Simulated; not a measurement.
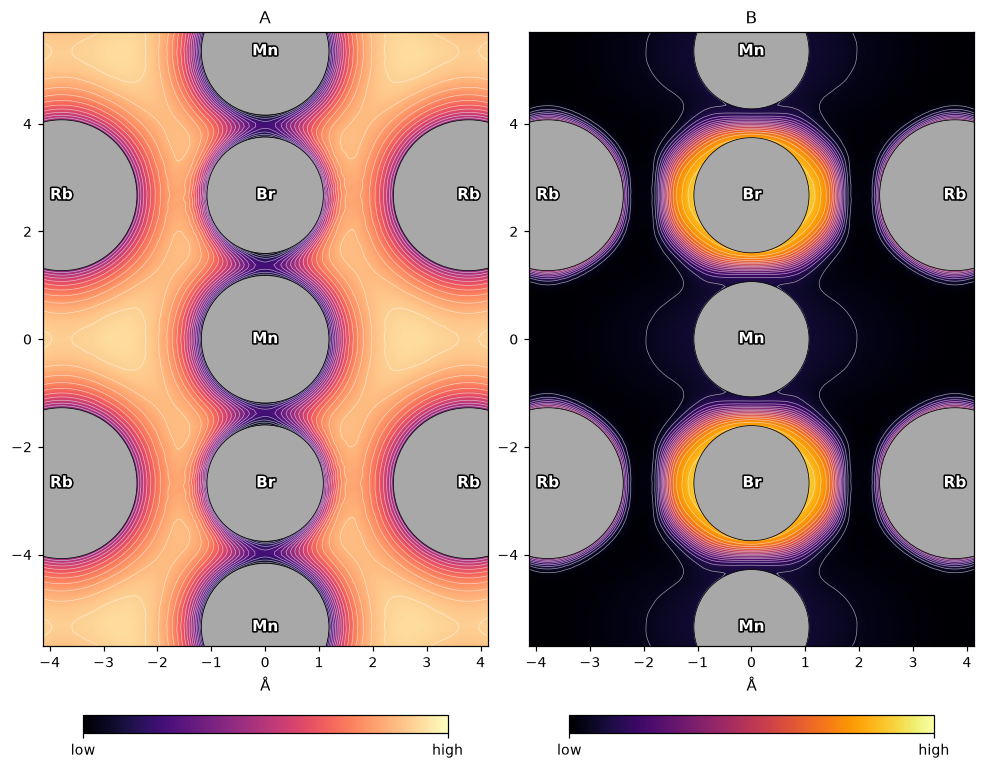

RbMnBr₃: 2 fields on the (011̄) plane of the calculation cell, with unlabelled colour scales. Grey discs cover the atomic cores.

Space group Pm-3m (the run itself found Fm-3m); built by placing these elements on a known structure type; site moments Mn: +4.4 μB and −4.4 μB in one cell of 10 atoms (antiferromagnetic in this solution, which needn't be the ground state, with every nearest magnetic neighbour opposed); spin-polarised.

Method: DFT, PAW plane waves, r2SCAN.

```yaml
crystal:
  lattice:
    - [0.00000, 5.34516, 5.34516]
    - [5.34516, 0.00000, 5.34516]
    - [5.34516, 5.34516, 0.00000]
  atoms:
    - { symbol: Mn, position: [0.00000, 0.00000, 0.00000] }
    - { symbol: Mn, position: [0.50000, 0.50000, 0.50000] }
    - { symbol: Br, position: [0.75000, 0.25000, 0.25000] }
    - { symbol: Br, position: [0.25000, 0.75000, 0.75000] }
    - { symbol: Br, position: [0.25000, 0.75000, 0.25000] }
    - { symbol: Br, position: [0.75000, 0.25000, 0.75000] }
    - { symbol: Br, position: [0.25000, 0.25000, 0.75000] }
    - { symbol: Br, position: [0.75000, 0.75000, 0.25000] }
    - { symbol: Rb, position: [0.25000, 0.25000, 0.25000] }
    - { symbol: Rb, position: [0.75000, 0.75000, 0.75000] }
```

Match the panels to the quantities (electron localisation function and electrostatic potential energy of an electron).

Answer. Panel A: electrostatic potential energy of an electron (low next to the atoms, rising into the space between them). Panel B: electron localisation function. From the grid: Mn–Br (2.67 Å): the ELF is about 0.40 at the midpoint. Rb–Br (3.78 Å): the ELF is about 0 at the midpoint: a closed-shell, largely ionic contact.

The run behind this (10 atoms in its input) took 64 s (wall time) on 2 threads (processor not recorded). The program was a development build.
